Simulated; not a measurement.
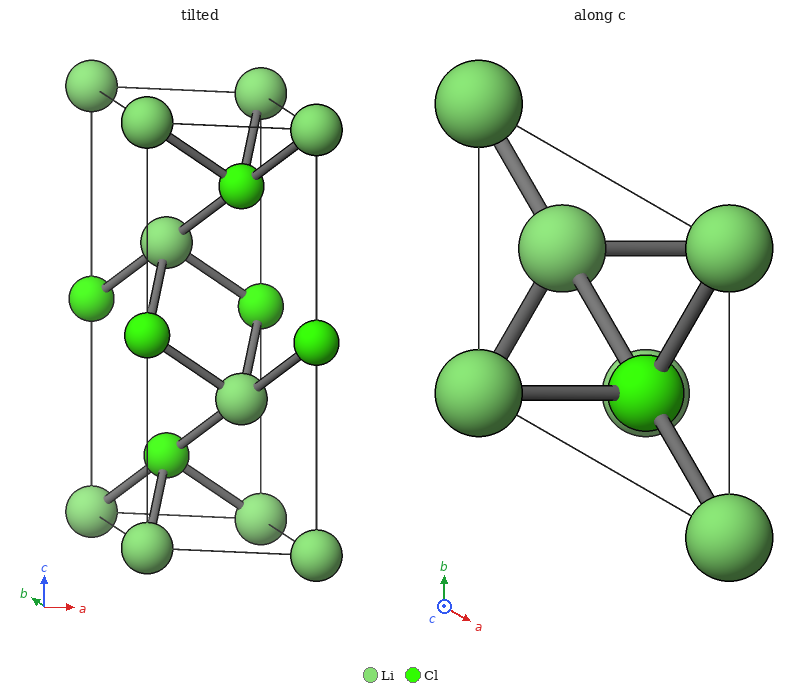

The figure gives a ball-and-stick picture of the atoms, viewed slightly off an axis and along the c axis. The outline marks the conventional unit cell.

LiCl, space group R-3m (No. 166), a = 3.615 Å, b = 3.615 Å, c = 9.146 Å, α = 90.00°, β = 90.00°, γ = 120.00°. Source of the structure: a structure type filled with these elements by a generator (whether the compound takes this form wasn't checked). The cell was then strained or its atoms displaced on purpose. It was the input of a calculation with the program.

This one geometry was computed with an electronic-structure code (DFT, plane waves, PAW) at three levels of theory: r2SCAN, HSE06 and PBE. It was relaxed with r2SCAN and then strained.

Q: How does the band gap change with the level of theory?

A: PBE: a gap of 6.13 eV, direct; r2SCAN: a gap of 7.01 eV, direct; HSE06: a gap of 7.51 eV, direct.

Q: Collect the results in a table.

A:
| level | cutoff (eV) | k-mesh of the run's cell | gap (eV) | pressure (GPa) |
| --- | --- | --- | --- | --- |
| r2SCAN | 500 | 8×8×8 | 7.01 | -1.0 |
| HSE06 | 420 | 6×6×6 | 7.51 | -0.9 |
| PBE | 420 | 8×8×8 | 6.13 | -0.3 |

Gaps are taken on the k-mesh, the band path or extra points of each run.

Wall times with 2 atoms in the input: PBE single point, 0.66 s; r2SCAN single point, 1.4 s; HSE06 single point, 16 s. They ran on 4 threads (processor not recorded). The times give a sense of scale, and aren't a controlled comparison. The program was a development build.
